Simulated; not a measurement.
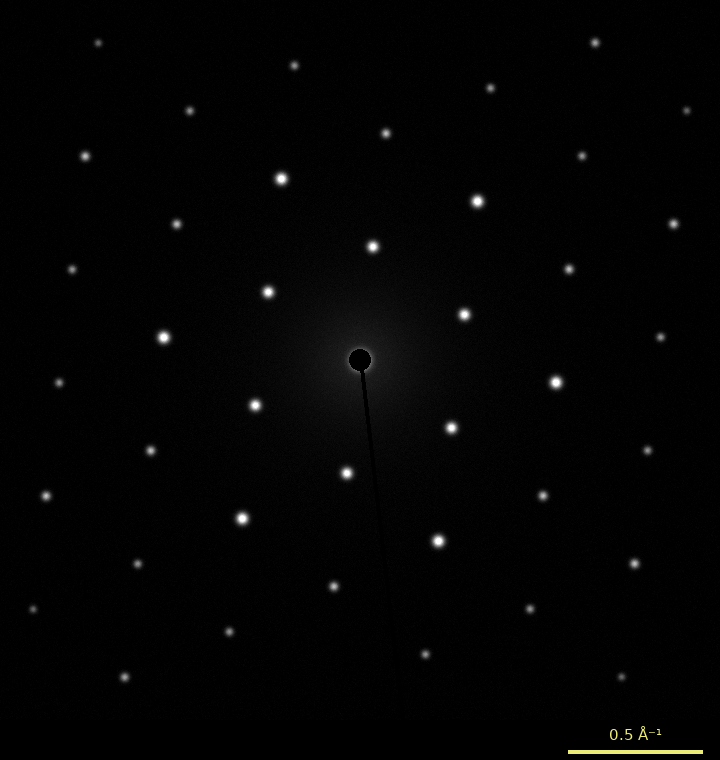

Kinematic zone-axis pattern, calculated for 120 keV electrons with B = 0.3 Å².

Candidate phases (model or computed cells):
A. Rh, space group Fm-3m (No. 225), a = 3.90 Å
B. La, space group P6/mmm (No. 191), a = 5.99 Å, c = 3.60 Å (hexagonal axes)
C. Rh, space group P6_3/mmc (No. 194), a = 2.70 Å, c = 4.36 Å (hexagonal axes)
D. Rh, space group Im-3m (No. 229), a = 3.03 Å

Question: Which candidate gives this pattern, and along which zone?

Answer: Candidate C (Rh), along [001]. The spots form a hexagonal net with both shortest vectors at d = 2.34 Å, 60.0° apart. They index as 1 0 0 and 0 1 0; no zone of the other candidates with indices up to 3 has this net.

Run times: 4 timed runs behind this took 0.98 to 37 s of wall time each, on 2 to 4 threads of Intel Xeon Platinum 8375C (Ice Lake) or Intel Xeon Platinum 8488C (Sapphire Rapids), where recorded. Some shared hosts; development build.
